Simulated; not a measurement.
Geometry optimisation.

```
crystal:
  lattice:
    - [5.192887, 4.104558, 0.0]
    - [5.192887, -4.104558, 0.0]
    - [0.0, 0.0, -6.239757]
  atoms:
    - { symbol: K, position: [0.6873, 0.9699, 0.753] }
    - { symbol: K, position: [0.3127, 0.0301, 0.253] }
    - { symbol: K, position: [0.9699, 0.6873, 0.247] }
    - { symbol: K, position: [0.0301, 0.3127, 0.747] }
    - { symbol: Ag, position: [0.4982, 0.4982, 0.0] }
    - { symbol: Ag, position: [0.5018, 0.5018, 0.5] }
    - { symbol: Sb, position: [0.2419, 0.7581, 0.75] }
    - { symbol: Sb, position: [0.7581, 0.2419, 0.25] }
  symmetry: { tolerance: 0.0003 }
kpoints:
  mp_grid: { grid: [3, 3, 3], shift: [0, 0, 0] }
magnetization:
  spin_polarized: false
scf:
  occupations: { method: fermi_dirac, width: 0.0179 }
hamiltonian:
  pseudopotentials: { kind: paw }
  xc: revpbe
basis:
  ecutwfc: 500
output:
  forces: true
  stress: true
  eigenvalues: true
relax:
  max_steps: 40
  cell: {}
```

Launched with:
```bash
dft run input.yaml --threads 1 --pin off --max-ram 2560MiB --backend cpu --events-out ev --progress --plain --runs-dir out
```

How does the optimisation go?

Answer. The optimisation met its thresholds at geometry 6, counting the start as the first. The energy fell by about 37 meV/atom from the first step to the last. The largest force component goes from about 0.9 eV/Å at the start to 3 × 10⁻³ eV/Å at the end. The volume grows from 33.2 to 37.3 Å³ per atom (+12 %), as the pressure goes from 3.1 GPa to about 0 GPa.

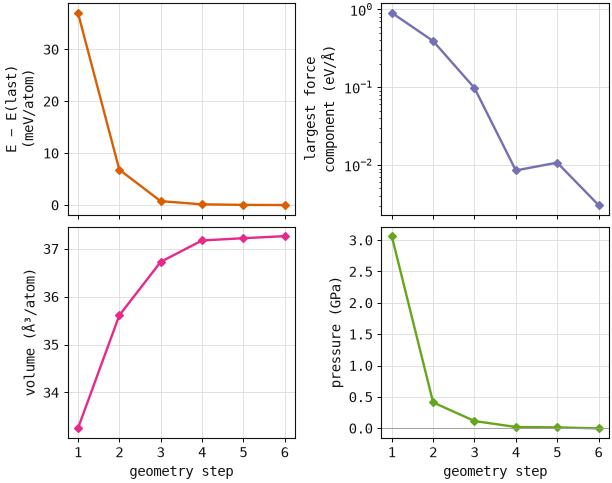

History of the run, step by step. Atoms and cell relax. A closing SCF on a freshly chosen basis isn't drawn.

The run behind this (8 atoms in its input) took 2.2 min of wall time on one thread (processor not recorded). The program was a development build.
